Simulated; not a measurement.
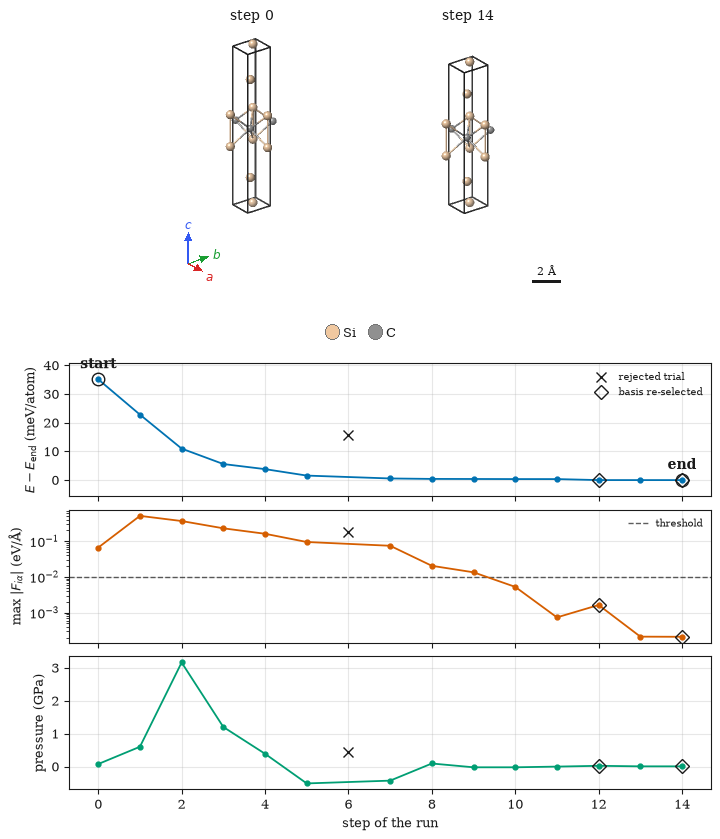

First and last geometry of a relaxation of solid Si$_{5}$C (a generated structure, set up in P-6m2), with the history of the run. A ball-and-stick model of the cell of the calculation, seen slightly off an axis.

Theory: DFT PBE, scalar-relativistic, plane waves, PAW.

Input file:
```yaml
crystal:
  lattice:
    - [2.7720107816, 0.0, 0.0]
    - [-1.3860053908, 2.4006317564, 0.0]
    - [0.0, 0.0, 12.0458185363]
  atoms:
    - { symbol: Si, position: [0.3333333333, 0.6666666667, 0.6005728035] }
    - { symbol: Si, position: [0.3333333333, 0.6666666667, 0.0] }
    - { symbol: Si, position: [0.3333333333, 0.6666666667, 0.3994271965] }
    - { symbol: Si, position: [0.6666666667, 0.3333333333, 0.8086784392] }
    - { symbol: Si, position: [0.6666666667, 0.3333333333, 0.1913215608] }
    - { symbol: C, position: [0.6666666667, 0.3333333333, 0.5] }
basis:
  ecutwfc: 420
kpoints:
  mp_grid: { grid: [18, 18, 4] }
hamiltonian:
  xc: pbe
scf:
  occupations: { method: gaussian, width: 0.1 }
output:
  forces: true
  stress: true
  eigenvalues: true
relax:
  adjacent_minimum: "off"
  f_tol: 0.01
  max_steps: 80
  cell: { stress_tol: 0.05 }
```

Command:
```bash
dft run input.yaml --threads 1 --pin off --max-ram 2560MiB --backend cpu --events-out ev --progress --plain --runs-dir out
```

### What do the curves and the structures tell?

It converged. After 11 accepted moves (14 points after the start) the energy has fallen by 35.1 meV per atom. Largest force component: 0.066 eV/Å at the start, 0.00021 eV/Å at the end. Pressure: 0.08 GPa at the start and 0.01 GPa at the end. The line search rejected the trial step at point 6 of the run, counted from 0. At 2 points the geometry stayed and the basis and grid were re-selected for the new cell (energy shift of 0.3 meV per atom at most each time). The largest moves relative to the cell, 0.14 Å, are those of Si1 and Si3. Si3 goes along −c. C stays in place. Cell: a = b 2.772 → 2.889 Å (+4.2 %), c 12.046 → 10.681 Å (−11.3 %). Volume −3.7 %. Some distances before and after: Si1–C6 2.007 → 2.065 Å, Si1–Si3 2.423 → 2.433 Å. Bond angles that change, for instance: Si1–C6–Si3 74.2° → 72.2°. The space group stays P-6m2 (No. 187).

```tsv
step	E − E(0), meV/atom	largest force component, eV/Å	pressure, GPa	volume, Å³/atom	note
0	0.00	0.0663	0.08	13.360	
1	-12.31	0.5119	0.60	13.101	
2	-24.16	0.3672	3.16	12.532	
3	-29.55	0.2298	1.20	12.808	
4	-31.32	0.1617	0.39	12.880	
5	-33.57	0.0951	-0.51	12.927	
6	-19.25	0.1837	0.44	12.860	rejected
7	-34.58	0.0746	-0.43	12.910	
8	-34.73	0.0205	0.10	12.858	
9	-34.76	0.0135	-0.02	12.872	
10	-34.79	0.0053	-0.02	12.872	
11	-34.79	0.0007	0.00	12.869	
12	-35.14	0.0016	0.02	12.869	same geometry, new basis
13	-35.14	0.0002	0.01	12.871	
14	-35.14	0.0002	0.01	12.871	same geometry, new basis
```

Limits of the set-up: without a dispersion correction the spacing of layers or molecules that only dispersion holds together is unreliable.

Time and hardware: the PBE cell relaxation behind this (6 atoms in its input) took 7.4 min of wall time on one thread of Intel Xeon at 2.5 GHz (Skylake/Cascade Lake), with a peak memory of 0.45 GiB. The host was shared with other jobs. The program was a development build.
